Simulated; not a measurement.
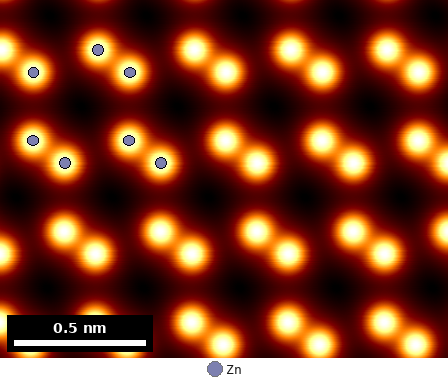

Integrated-DPC-like image of Zn (Fd-3m, No. 227) along [110]. Simulated as the projected potential of neutral atoms (B = 0.3 Å²) blurred by a 0.67 Å probe, the thin-sample limit of integrated differential phase contrast. The display is stretched by a gamma of 0.65; percentages refer to the linear signal. A slight drift was added. Structure: the input geometry of an electronic-structure calculation (not necessarily at equilibrium); the starting structure was generated, so it need not be a known form of this composition.

Coloured dots in one corner mark the columns of the model.

What can be read from this image?

Answer. The columns repeat on a centred rectangular net of 4.22 × 5.97 Å (plane group c2mm). All columns are alike (Zn). The shortest distance between visible columns is 1.49 Å in projection. Along the beam the structure repeats every 4.22 Å (by the cell; the image doesn't show it).

The calculation behind this (2 atoms in its input) took 3.1 s of wall time on 2 threads of Intel Xeon Platinum 8375C (Ice Lake). The host was shared, so the time is rough. The program was a development build.
